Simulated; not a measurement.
```cif
data_structure
_symmetry_space_group_name_H-M 'P 1'
_symmetry_Int_Tables_number 1
_cell_length_a 5.1172
_cell_length_b 8.8016
_cell_length_c 9.4151
_cell_angle_alpha 90.000
_cell_angle_beta 90.000
_cell_angle_gamma 90.000
_cell_volume 424.05
loop_
_atom_site_label
_atom_site_type_symbol
_atom_site_fract_x
_atom_site_fract_y
_atom_site_fract_z
_atom_site_occupancy
Ga1 Ga 0.18786 0.33813 0.02997 1
Ga2 Ga 0.81214 0.66187 0.52997 1
Ga3 Ga 0.31214 0.83813 0.52997 1
Ga4 Ga 0.68786 0.16187 0.02997 1
Ga5 Ga 0.67870 0.53227 0.04318 1
Ga6 Ga 0.32130 0.46773 0.54318 1
Ga7 Ga 0.82130 0.03227 0.54318 1
Ga8 Ga 0.17870 0.96773 0.04318 1
Ga9 Ga 0.19173 0.65019 0.25142 1
Ga10 Ga 0.80827 0.34981 0.75142 1
Ga11 Ga 0.30827 0.15019 0.75142 1
Ga12 Ga 0.69173 0.84981 0.25142 1
Ga13 Ga 0.17715 0.65230 0.84079 1
Ga14 Ga 0.82285 0.34770 0.34079 1
Ga15 Ga 0.32285 0.15230 0.34079 1
Ga16 Ga 0.67715 0.84770 0.84079 1
O1 O 0.34943 0.49817 0.13473 1
O2 O 0.65057 0.50183 0.63473 1
O3 O 0.15057 0.99817 0.63473 1
O4 O 0.84943 0.00183 0.13473 1
O5 O 0.97716 0.48861 0.90591 1
O6 O 0.02284 0.51139 0.40591 1
O7 O 0.52284 0.98861 0.40591 1
O8 O 0.47716 0.01139 0.90591 1
O9 O 0.34734 0.15856 0.14136 1
O10 O 0.65266 0.84144 0.64136 1
O11 O 0.15266 0.65856 0.64136 1
O12 O 0.84734 0.34144 0.14136 1
O13 O 0.84876 0.67117 0.16830 1
O14 O 0.15124 0.32883 0.66830 1
O15 O 0.65124 0.17117 0.66830 1
O16 O 0.34876 0.82883 0.16830 1
O17 O 0.97033 0.82429 0.41308 1
O18 O 0.02967 0.17571 0.91308 1
O19 O 0.52967 0.32429 0.91308 1
O20 O 0.47033 0.67571 0.41308 1
O21 O 0.51923 0.66757 0.90057 1
O22 O 0.48077 0.33243 0.40057 1
O23 O 0.98077 0.16757 0.40057 1
O24 O 0.01923 0.83243 0.90057 1
```

Space group Pna2₁.

Method: DFT PBE, scalar-relativistic, plane waves, PAW.

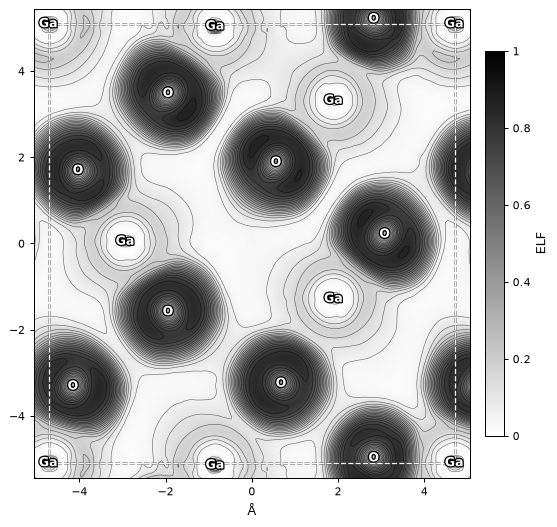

Ga$_{2}$O$_{3}$. Electron localisation function on the (110) plane of the conventional cell.

> Read the bonding off the picture.

Atoms in the plane: Ga and O.
Ga–O (1.87 Å): the ELF peaks at about 0.80 in the valence shell of O, 0.6 Å from its nucleus, and is about 0.40 at the midpoint.
Ga–O (1.91 Å): the ELF peaks at about 0.80 in the valence shell of O, 0.6 Å from its nucleus, and is about 0.35 at the midpoint.
Ga–O (1.98 Å): the ELF peaks at about 0.85 in the valence shell of O, 0.6 Å from its nucleus, and is about 0.35 at the midpoint.
Ga–O (2.10 Å): the ELF peaks at about 0.85 in the valence shell of O, 0.6 Å from its nucleus, and is about 0.30 at the midpoint: no localised pair shows between them.
The ELF also peaks beside O, away from the bonds: lone-pair regions.

> Does the calculation make it a metal, or give it a gap?

It is gapped, with a Kohn–Sham gap of 2.1 eV at the computed k-points (the band edges may lie off the mesh, which would make the gap smaller).

A run of the PBE cell relaxation behind this (40 atoms in its input) took 5.9 min on 8 threads of Arm Neoverse V1, with a peak memory of 4.9 GiB. Command: `dft run input.yaml --threads 8 --pin off --max-ram 22528MiB --backend cpu --events-out ev --progress --plain --runs-dir out`. The host was shared with other jobs. The program was a development build.
